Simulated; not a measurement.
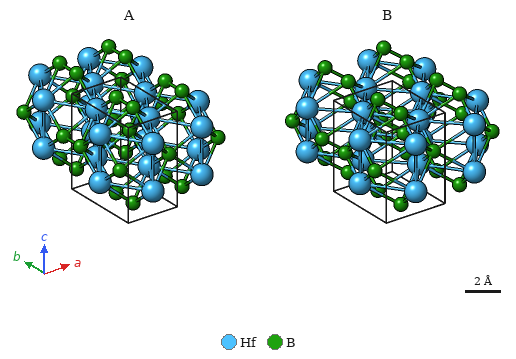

Two geometries of solid HfB (a generated structure, set up in Immm) (coarse preliminary run), drawn at one scale. One is the start of a relaxation, the other its converged end. A ball-and-stick model of the conventional cell (2 times the calculation's cell), repeated 2 × 2 × 1 with one cell outlined, seen from a free direction. Lengths and directions refer to the drawn axes.

Computed with DFT PBE, scalar-relativistic, plane waves, PAW. Settings: plane-wave cutoff 420 eV; k-point mesh 6 × 6 × 6; occupations gaussian; smearing width 0.1 eV; no spin polarisation; cell and atoms relaxed; force threshold 0.04 eV/Å; at most 70 steps.

> Which geometry has the lower energy?

Structure A is the relaxed one. Over 6 accepted moves (7 points after the start) the energy falls by 1256 meV per atom. Largest force component: 7.9 eV/Å at the start, 0.0065 eV/Å at the end. The pressure goes from 19.67 to 0.08 GPa. The SCF was repeated once at an unchanged geometry on a basis and grid sized afresh for the cell, which shifted the energy by 0.7 meV per atom at most. The largest moves relative to the cell, 0.38 Å, are those of B atoms. Largest moves by element: B 0.38 Å, Hf 0.07 Å. The drawn cell changes as follows: a 4.218 → 3.524 Å (−16.4 %), b 5.094 → 5.458 Å (+7.1 %), c 5.868 → 6.163 Å (+5.0 %); the volume changes by −6.0 %. Among the contacts that change: B–B 2.235 → 1.634 Å, B–Hf 2.005 → 2.460 Å, B–Hf 2.834 → 2.475 Å, Hf–Hf 2.813 → 3.096 Å. New near contacts form: B–B (2.24 → 1.63 Å). Among the angles between lasting bonds that change: Hf–B–Hf 65.2° → 76.6°, Hf–B–Hf 89.1° → 78.0°, Hf–B–Hf 133.5° → 141.5°. The space group stays Immm (No. 71).

Time and hardware: the PBE cell relaxation behind this (4 atoms in its input) took 40 s (wall time) on one thread of Intel Xeon Platinum 8488C (Sapphire Rapids), with a peak memory of 0.43 GiB. Command: `dft run input.yaml --threads 1 --pin off --max-ram 2560MiB --backend cpu --events-out ev --progress --plain --runs-dir out`. The host was shared with other jobs. The program was a development build.
